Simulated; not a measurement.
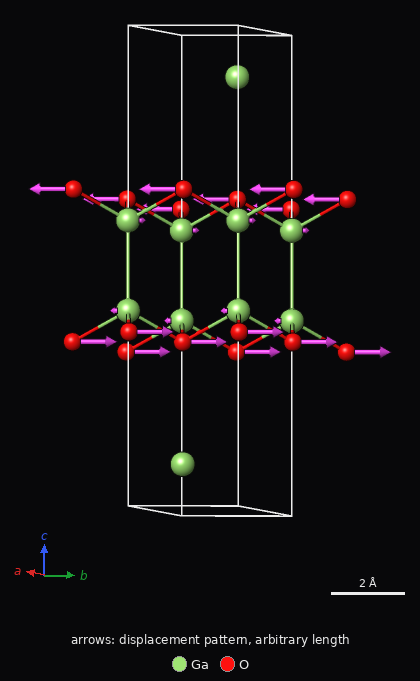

One vibrational mode of solid Ga2O (a generated structure) at the zone centre. The pink arrows give the relative displacements of the atoms. A ball-and-stick model of the cell of the calculation, seen from a free direction.

Theory: DFT PBE, scalar-relativistic, plane waves, PAW. (plane-wave cutoff 420 eV; k-point mesh 12 × 12 × 4; occupations fermi dirac; smearing width 0.15 eV; no spin polarisation)

The frequencies depend somewhat on the k-mesh and the smearing.

Question: What mode is this, and where does it lie in the spectrum?

Answer: This is the E_g mode (doubly degenerate; one member of the set is drawn) at 456 cm⁻¹, optical level 8 of 10, counted from below, Raman-active by symmetry. The Ga (2d) atoms stay at rest; atoms of one kind move against one another, with no net shift of any sublattice; it stretches short Ga–O bonds (1.93 Å); the kinetic energy is shared as O 83 %, Ga 17 %.

Limits of the set-up: without a dispersion correction the spacing of layers or molecules that only dispersion holds together is unreliable.

A run of the PBE phonon calculation behind this took 3.9 min of wall time on 2 threads of Intel Xeon 6975P-C (Granite Rapids), with a peak memory of 2.4 GiB. Command: `dft run input.yaml --threads 2 --pin off --max-ram 6144MiB --backend cpu --events-out ev --progress --plain --runs-dir out`. The host was shared with other jobs. The program was a development build.
